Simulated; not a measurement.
Be4B: single-point calculation

- system: Be4B (Cm, 5 atoms in the cell)
- method: DFT, PBE, plane waves, PAW, no spin polarisation

The structure was made by a generator; it need not be a known phase. Figures and captions count atoms from 1; the log counts them from 0 in places.

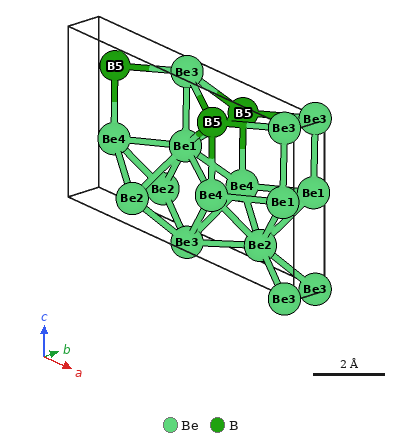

**Figure 1.** The structure (ball-and-stick view of the cell 2 times as large as that of the calculation, set on its symmetry axes, seen slightly off an axis; atoms are numbered from 1 in the order of the input).

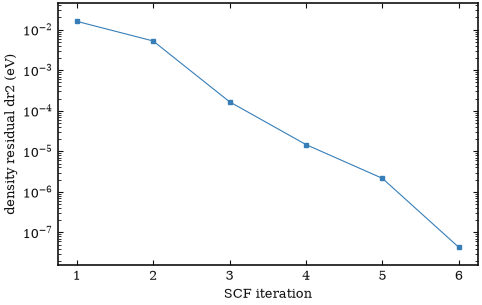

**Figure 2.** Convergence of the self-consistent field: density residual dr2 against the SCF iteration. The residual falls at every step.

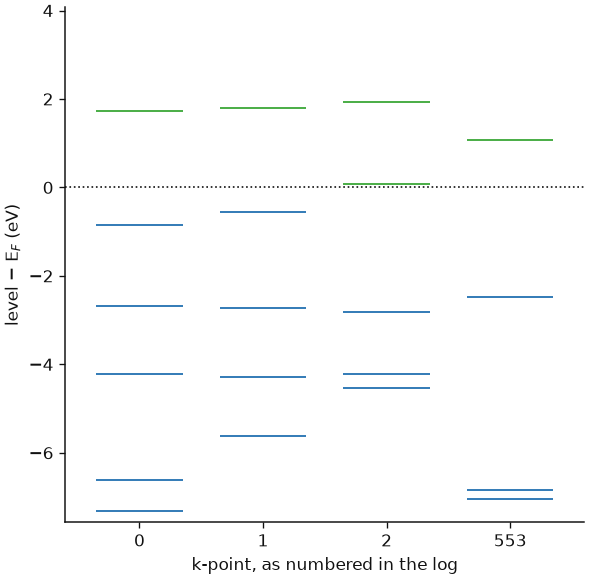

**Figure 3.** Kohn–Sham levels near the Fermi level (dotted) at the few k-points that the log prints; levels within 0.02 eV of each other stand side by side. The system is metallic on the full mesh.

The input and output of the run follow.

### Input file
```yaml
crystal:
  lattice:
    - [3.664672297, -1.1717746867, -0.0089860301]
    - [3.664672297, 1.1717746867, -0.0089860301]
    - [-1.7252875934, 0.0, 4.5329393529]
  atoms:
    - { symbol: Be, position: [0.9517012823, 0.9517012823, 0.5454104489] }
    - { symbol: Be, position: [0.2840966861, 0.2840966861, 0.1631664688] }
    - { symbol: Be, position: [0.9589450415, 0.9589450415, 0.984366548] }
    - { symbol: Be, position: [0.635223856, 0.635223856, 0.3949154688] }
    - { symbol: B, position: [0.6394399422, 0.6394399422, 0.8251651448] }
basis:
  ecutwfc: 420
kpoints:
  mp_grid: { grid: [16, 16, 8] }
hamiltonian:
  xc: pbe
scf:
  occupations: { method: cold, width: 0.05 }
output:
  forces: true
  eigenvalues: true
  stress: true
```

Launched with:
```bash
dft run input.yaml --threads 1 --pin off --max-ram 2560MiB --backend cpu --events-out ev --progress --plain --runs-dir out
```

### The program's output
```
Engine: dft, aarch64-unknown-linux-gnu
Pseudopotentials: kind: paw
Pseudopotential: Be, paw, valence charge 2, recommended cutoff 420 eV (normal), Be.paw
Pseudopotential: B, paw, valence charge 3, recommended cutoff 420 eV (normal), B.paw
Functional definition: PBE
  parameter kappa = 0.804
  parameter beta = 0.06672455060314922
  exchange = pbe_x(kappa = kappa, mu = beta*pi^2/3)
  correlation = pbe_c(beta = beta)
Crystal: 5 atoms, lattice volume = 38.894 Å³
Basis set: ecut = 420 eV, 757 PW (Γ), exchange–correlation on 54×54×72 points (8 copies of the dense FFT grid, shifted against one another)
Bands: 11, of which v1, the nominal top of the filled ones, is band 6 counted from 1 (5 counted from 0)
Symmetry: 2 space group operations
Space group: Cm (ITA 8), of the structure as read, at distance tolerance 3.4e-5 Å
k-points: 554 of 2048 (time reversal used)
Non-local potential: Be, projectors of the file, l = 0: 2, l = 1: 2, l = 2: 1
Non-local potential: B, projectors of the file, l = 0: 2, l = 1: 2, l = 2: 1
PAW form: soft (Blöchl's): semilocal exchange-correlation on the pseudo side does not see the compensation charge
PAW one-centre angular grid: Be, 110 points (default); XC on 64 Gauss nodes
PAW one-centre angular grid: B, 110 points (default); XC on 64 Gauss nodes
Initial density: superposition of atomic densities (neutral atoms: chi_scale 0, normalization atom), corrected by the library's trained network
Initial wavefunctions: pseudopotential atomic-orbital guess
Functional: x = pbe(κ = 0.804, μ = 0.2195149727645171), c = pbe(β = 0.06672455060314922)
SCF iter   1: F=—  HF=-525.888883 eV  |F-HF|=—  |Δ(HF+E_count)|=         —  Δρ=4.15e-3  dr2=1.61e-2  ethr=1.77e-3  ⟨swp⟩=5.6  Hψ=42306  notcnv=0
preconditioner: auto → none  [metal: Δε(μ)=0.001 eV  Ē_g=10.211 eV  σ=0.050 eV  W_gap=0.01  n_scr=6 (ndim 8)  ℏωp=19.7 eV  f_vac=0.000  D(μ)=0.74/eV (n_scr^D=4)  sad-step TF]
SCF iter   2: F=—  HF=-525.886403 eV  |F-HF|=—  |Δ(HF+E_count)|=   2.48e-3  S|Δr|=    0.00e0  Δρ=2.41e-3  dr2=5.27e-3  ethr=1.46e-4  ⟨swp⟩=1.0  Hψ=10526  notcnv=0
SCF iter   3: F=—  HF=-525.885013 eV  |F-HF|=—  |Δ(HF+E_count)|=   1.39e-3  S|Δr|=    0.00e0  Δρ=4.45e-4  dr2=1.67e-4  ethr=4.79e-5  ⟨swp⟩=2.5  Hψ=7602  notcnv=0
SCF iter   4: F=—  HF=-525.884969 eV  |F-HF|=—  |Δ(HF+E_count)|=   4.43e-5  S|Δr|=    0.00e0  Δρ=1.38e-4  dr2=1.47e-5  ethr=1.52e-6  ⟨swp⟩=2.3  Hψ=8264  notcnv=0
SCF iter   5: F=—  HF=-525.884977 eV  |F-HF|=—  |Δ(HF+E_count)|=   7.56e-6  S|Δr|=    0.00e0  Δρ=4.59e-5  dr2=2.16e-6  ethr=1.34e-7  ⟨swp⟩=2.2  Hψ=7420  notcnv=0  defer=5
SCF iter   6: F=-525.884976 eV  HF=-525.884976 eV  |F-HF|=1.34e-8  |Δ(HF+E_count)|=   6.45e-7  S|Δr|=    0.00e0  Δρ=1.30e-5  dr2=4.30e-8  ethr=9.09e-10  ⟨swp⟩=6.5  Hψ=29642  notcnv=0
SCF 1 converged in 6 iterations: F = -525.884976 eV  dr2 = 4.30e-8
  greatest PAW one-centre occupation: 0.506 electrons in one spin orbital (limit 2), on the B atom at site 4 (counted from 0), in its partial waves of l = 0
SCF converged after 6 iterations
Stability not checked: this state was not tested for a lower state beside it, because cold or Methfessel-Paxton smearing, or corrected tetrahedra, fill the levels in a way that the test cannot read (fill_not_monotonic; see scf.lower_state_search)
Free energy (F): -525.884976 eV
Harris-Foulkes:  -525.884976 eV  (|F-HF|=1.34e-8)
Internal energy: -525.884971 eV  (E = F + TS)
E sigma→0 (E₀):  -525.884974 eV
Entropy (-TS):   -0.000005 eV (-0.001 meV/atom)
Fermi energy:    8.316372 eV
--- Per-component energies (eV) ---
  E_band       = 32.003159
  E_kinetic    = 131.678055
  E_local      = -18.214567  (includes V_loc(G=0)·N_el)
  E_nonlocal   = 29.734386
  E_hartree    = 9.099528
  E_xc         = -110.980915
  E_vxc        = -121.024084  (∫ρ·V_xc dr)
  E_paw        = -316.894973  (= ΣΔE_a)
  E_vpaw       = -8.369513  (= ΣTr[D̂ρ^β])
  E_aug_tail   = -0.000005  (compensation charges beyond the density's cutoff)
  E_ewald      = -250.306480
  E_smearing   = -0.000005  (= −TS)
  E_closure    = 0.000000  (closes the sum)
  Σ components = -525.884976   (vs F -525.884976, Δ=0.00e0)
--- Forces (eV/Å), atoms counted from 1 ---
  atom   1  Be    -0.00540564     0.00000000    -0.00391755
  atom   2  Be     0.00293131    -0.00000000     0.00099253
  atom   3  Be    -0.00601420     0.00000000    -0.00099314
  atom   4  Be     0.00324118    -0.00000000    -0.00187234
  atom   5  B      0.00523558     0.00000000     0.00578160
  max |Σ_I F_I| component: 1.18e-5 eV/Å
--- Stress (GPa, compression-positive) ---
       -0.004832       0.000000      -0.074717
        0.000000       0.032807      -0.000000
       -0.074714      -0.000000      -0.023238
  P = ⅓ Tr σ = 0.0016 GPa (0.016 kbar)
--- Band table (eV; the first three rows and the last of 554) ---
  k-point 0: bands = ["-4.2510", "1.0089", "1.7092", "4.1061", "5.6301", "7.4756", "10.0407", "14.8814", "15.5743", "18.5065", "18.8598"]
  k-point 1: bands = ["-4.1849", "0.1550", "2.6865", "4.0401", "5.5811", "7.7515", "10.1061", "14.8693", "14.8934", "17.1524", "18.2487"]
  k-point 2: bands = ["-3.9983", "-0.8019", "3.7850", "4.1037", "5.5074", "8.3938", "10.2542", "13.6805", "14.8425", "15.4736", "16.8177"]
  k-point 553: bands = ["-2.8918", "-0.5867", "1.2622", "1.4776", "5.8276", "9.3784", "14.4685", "14.7360", "16.7950", "17.3703", "17.4343"]
```

### Results in brief

```csv
quantity,value
outcome,converged
space group (tolerance 0.01 Å),Cm (8)
electrons treated,11
free energy,−525.8850 eV
Fermi energy,8.316 eV
gap on the k-point mesh,none (metallic)
pressure,0.00 GPa
largest force (length of the vector),0.008 eV/Å
hardware,"1 thread of Arm Neoverse V1, 24 GiB of memory available, shared host"
wall time,29 s
peak memory,0.57 GiB
```

Settings noted for this run: scf.occupations.method set to cold (from gaussian); scf.occupations.width set to 0.05 (from 0.1).
